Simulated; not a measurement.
## Electronic structure of TiAl$_{2}$O$_{5}$ in real space

The calculation's input:

```
crystal:
  lattice:
    - [1.79505, -4.7114, 0.0]
    - [1.79505, 4.7114, 0.0]
    - [0.0, 0.0, 9.6313]
  atoms:
    - { symbol: Ti, position: [0.31546259, 0.68453741, 0.25] }
    - { symbol: Ti, position: [0.68453741, 0.31546259, 0.75] }
    - { symbol: Al, position: [0.35944055, 0.64055945, 0.94419466] }
    - { symbol: Al, position: [0.64055945, 0.35944055, 0.05580534] }
    - { symbol: Al, position: [0.35944055, 0.64055945, 0.55580534] }
    - { symbol: Al, position: [0.64055945, 0.35944055, 0.44419466] }
    - { symbol: O, position: [0.18749833, 0.81250167, 0.06625613] }
    - { symbol: O, position: [0.81250167, 0.18749833, 0.93374387] }
    - { symbol: O, position: [0.81250167, 0.18749833, 0.56625613] }
    - { symbol: O, position: [0.18749833, 0.81250167, 0.43374387] }
    - { symbol: O, position: [0.45563447, 0.54436553, 0.11670872] }
    - { symbol: O, position: [0.54436553, 0.45563447, 0.88329128] }
    - { symbol: O, position: [0.73477262, 0.26522738, 0.25] }
    - { symbol: O, position: [0.26522738, 0.73477262, 0.75] }
    - { symbol: O, position: [0.45563447, 0.54436553, 0.38329128] }
    - { symbol: O, position: [0.54436553, 0.45563447, 0.61670872] }
basis:
  ecutwfc: 420
kpoints:
  mp_grid: { grid: [8, 8, 4] }
hamiltonian:
  xc: pbe
scf:
  occupations: { method: gaussian, width: 0.02 }
output:
  forces: true
  stress: true
  eigenvalues: true
  write_density: true
  write_potential: true
  elf: true
  volumetric_format: npy
relax:
  adjacent_minimum: "off"
  f_tol: 0.005
  max_steps: 80
  cell: { stress_tol: 0.05 }
```

Launched as:

```sh
dft run input.yaml --threads 4 --pin off --max-ram 10240MiB --backend cpu --events-out ev --progress --plain --runs-dir out
```

Below, planes, directions and counts refer to the conventional cell (a = 3.62 Å, b = 9.45 Å, c = 9.77 Å, α = 90.00°, β = 90.00°, γ = 90.00°).

The fields are those of the run's last geometry, not of the input's.

Space group Cmcm; a generated structure, not necessarily the stable one; computed without spin polarisation.

Level of theory: DFT PBE, scalar-relativistic, plane waves, PAW.

In a PAW calculation such maps are meaningful between the atoms, not at the nuclei.

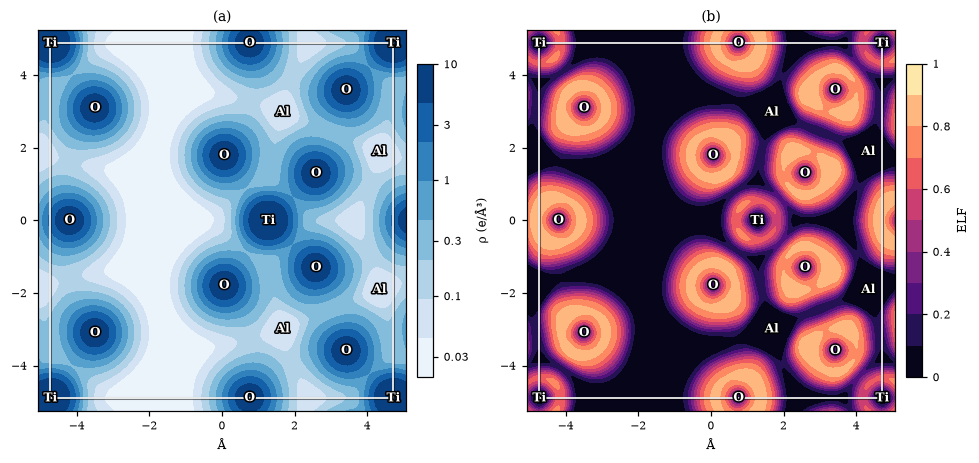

Figure 1. (a) valence electron density; (b) electron localisation function on the (100) plane of the conventional cell.

> Read the bonding off the picture.

The section cuts through Ti, Al and O sites.
Ti–O (1.84 Å): ρ is about 0.97 e/Å³ halfway; the ELF peaks at about 0.80 in the valence shell of O, 0.6 Å from its nucleus, and is about 0.25 at the midpoint: no shared electron pair shows on this line.
Al–O (1.85 Å): ρ is about 0.65 e/Å³ halfway; the ELF peaks at about 0.85 in the valence shell of O, 0.6 Å from its nucleus, and is about 0.80 at the midpoint.
Al–O (1.92 Å): the density is about 0.57 e/Å³ at the midpoint; the ELF peaks at about 0.85 in the valence shell of O, 0.7 Å from its nucleus, and is about 0.80 at the midpoint.
Al–O (2.01 Å): the density is about 0.48 e/Å³ at the midpoint; the ELF peaks at about 0.85 in the valence shell of O, 0.7 Å from its nucleus, and is about 0.75 at the midpoint.
Al–O (2.11 Å): ρ at the midpoint is about 0.37 e/Å³; the ELF peaks at about 0.85 in the valence shell of O, 0.7 Å from its nucleus, and is about 0.70 at the midpoint.
Between the atoms the lowest density in this plane is 0.008 e/Å³.
The features right at Ti lie inside the PAW spheres, where the map follows smoothed inner orbitals and isn't to be read closely.

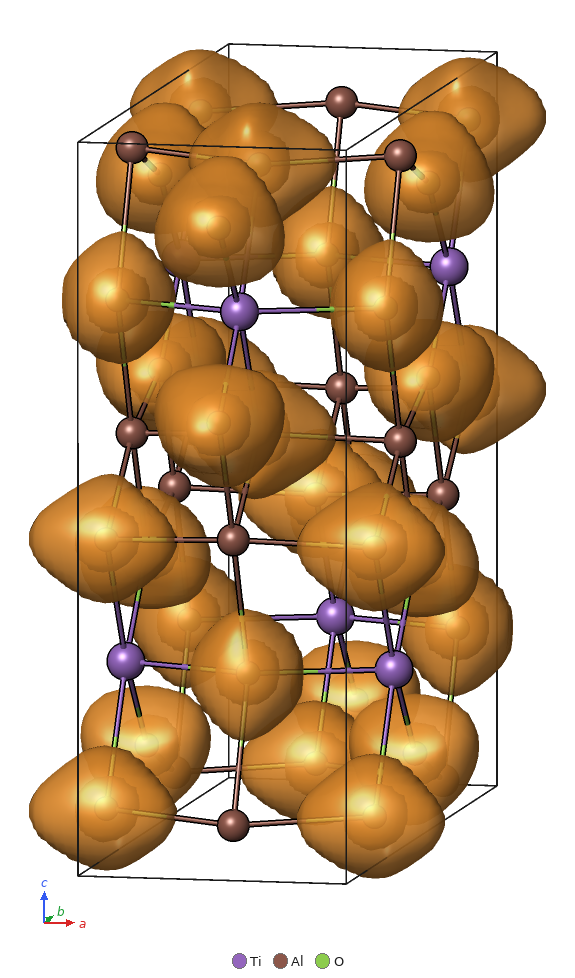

Figure 2. Isosurface of the ELF at 0.75 (orange), seen slightly off an axis. Only the valence region is drawn (cores and ρ < 0.01 e/Å³ removed). Sticks mark near contacts.

> What do the ELF domains correspond to?

The surface consists of 16 regions on O in which the atom's valence shell and bonds are merged and four regions wrapped around O (the valence shell of each), counted in one cell of 32 atoms. Regions shared between cells count once.

> Does the calculation make it a metal, or give it a gap?

It is gapped, with a Kohn–Sham gap of 3.0 eV on the k-point mesh (the band edges may lie off the mesh, which would make the gap smaller).

The PBE cell relaxation behind this (16 atoms in its input) took 5.5 min of wall time on 4 threads of Intel Xeon at 2.5 GHz (Skylake/Cascade Lake), with a peak memory of 0.98 GiB. The host was shared with other jobs. The program was a development build.
